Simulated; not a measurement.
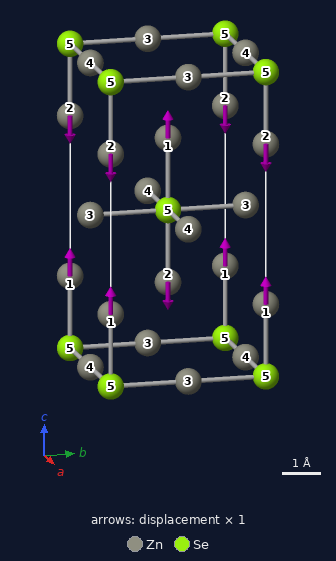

This is a relaxation of solid Zn4Se (a generated structure, set up in I4/mmm) (coarse preliminary run). The starting structure is drawn; purple arrows show the displacements (the part carried along by the change of the cell is left out), at their true length.

Style: ball-and-stick. Shown: the conventional cell (2 times the calculation's cell), slightly off an axis. Lengths and directions refer to the drawn axes.

Level of theory: DFT PBE, scalar-relativistic, plane waves, PAW. (plane-wave cutoff 420 eV; k-point mesh 6 × 6 × 6; occupations gaussian; smearing width 0.1 eV; no spin polarisation; cell and atoms relaxed; force threshold 0.04 eV/Å; at most 70 steps)

Q: Describe the change and its energy.

A: The largest moves relative to the cell, 0.77 Å, are those of Zn1 and Zn2. Zn1 goes along +c. Se stays in place. The drawn cell changes as follows: a = b 4.265 → 5.077 Å (+19.0 %), c 8.351 → 8.307 Å (−0.5 %); the volume changes by +41.0 %. Among the contacts that change: Zn1–Se5 1.979 → 2.739 Å, Zn3–Se5 2.132 → 2.538 Å. The space group stays I4/mmm (No. 139). The energy falls by 1403 meV per atom in 9 accepted moves (11 points after the start). Largest force component: 8.9 eV/Å at the start, 0.0087 eV/Å at the end. The pressure goes from 54.12 to −0.06 GPa. At 2 points the geometry stayed and the basis and grid were re-selected for the new cell (energy shift of 21.1 meV per atom at most each time).

Timing: the PBE cell relaxation behind this (5 atoms in its input) needed 1.7 min (wall time) on one thread of Arm Neoverse V2, with a peak memory of 0.43 GiB. Command: `dft run input.yaml --threads 1 --pin off --max-ram 2560MiB --backend cpu --events-out ev --progress --plain --runs-dir out`. The host was shared, so the time is rough. The program was a development build.
